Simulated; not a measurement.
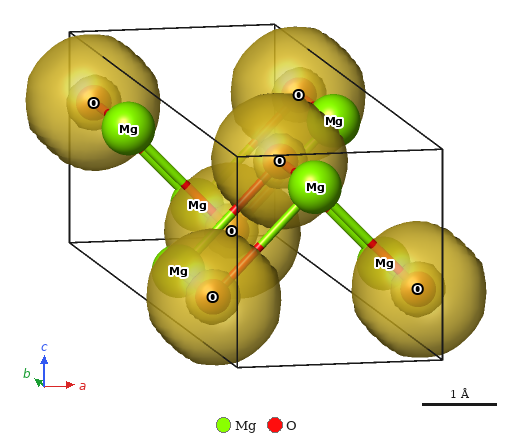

MgO. Isosurface of the ELF at 0.7 (yellow), seen slightly off an axis. Core shells and regions of very low density are left out. Sticks mark near contacts.

Space group Cmcm; a cell that goes back to a database of computed crystals (as listed there, or changed since), not necessarily the ambient phase; started from the TlCl-63 prototype, which need not be the ambient phase.

The calculation used DFT, r2SCAN+rVV10, plane waves, PAW.

Question: What do the ELF domains correspond to?

Answer: The surface consists of four regions wrapped around O (the valence shell of each), counted in one cell of 8 atoms. Any copies at cell faces, edges or corners count once.

Values along some short contacts:
Mg–O (2.03 Å): the ELF peaks at about 0.85 in the valence shell of O, 0.6 Å from its nucleus, and is about 0.35 at the midpoint: a largely ionic contact. Mg–O (2.15 Å): the ELF peaks at about 0.80 in the valence shell of O, 0.6 Å from its nucleus, and is about 0.35 at the midpoint (a largely ionic contact).

Question: Metal or insulator at this level of theory?

Answer: It is gapped, with a Kohn–Sham gap of 3.9 eV at the computed k-points (the band edges may lie off the mesh, which would make the gap smaller).

The r2SCAN+rVV10 relaxation behind this (4 atoms in its input) needed 44 s of wall time on 2 threads of Arm Neoverse V1, with a peak memory of 0.65 GiB. The command was `dft run input.yaml --threads 2 --pin off --max-ram 2211MiB --backend cpu --events-out ev --progress --plain --runs-dir out`. The host was shared, and the program was a development build.
